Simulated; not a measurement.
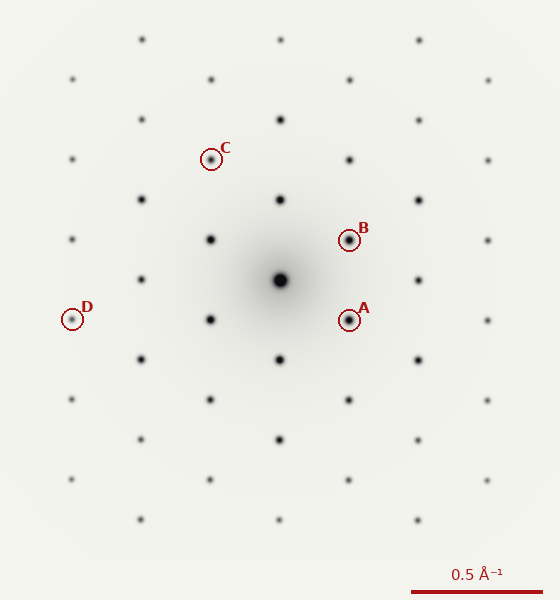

The pattern is a kinematic simulation for 200 kV electrons (no multiple scattering; isotropic B = 0.3 Å²). The zone axis points towards the electron source and the pattern is seen from the source side.

BaThO₃, space group Pm-3m (No. 221), a = 4.622 Å. Structure: the input geometry of an electronic-structure calculation (not necessarily at equilibrium).

```cif
data_structure
_symmetry_space_group_name_H-M 'Pm-3m'
_symmetry_Int_Tables_number 221
_cell_length_a 4.6217
_cell_length_b 4.6217
_cell_length_c 4.6217
_cell_angle_alpha 90.000
_cell_angle_beta 90.000
_cell_angle_gamma 90.000
_cell_volume 98.72
loop_
_atom_site_label
_atom_site_type_symbol
_atom_site_symmetry_multiplicity
_atom_site_Wyckoff_symbol
_atom_site_fract_x
_atom_site_fract_y
_atom_site_fract_z
_atom_site_occupancy
Ba1 Ba 1 a 0.00000 0.00000 0.00000 1
Th1 Th 1 b 0.50000 0.50000 0.50000 1
O1 O 3 c 0.00000 0.50000 0.50000 1
```

Spot A is indexed -1 0 1 and spot B 0 -1 1.

**What are the indices of the remaining marked spots?**

C = −2A + B = 2 -1 -1 (d = 1.887 Å). D = −A − 2B = 1 2 -3 (d = 1.235 Å).

**Which zone axis is this?**

The cross product of A and B is parallel to [111]; every spot obeys hu + kv + lw = 0.

**What are the spacings of A and B and the angle between them?**

d(A) = 3.268 Å, d(B) = 3.268 Å, and the angle is 60.0°.

Timing: the PBE single point behind this (5 atoms in its input) took 0.57 s on 8 threads (processor not recorded). The command was `dft run input.yaml --threads 8 --pin off --max-ram 12288MiB --backend cpu --events-out ev --progress --plain --runs-dir out`. The program was a development build.
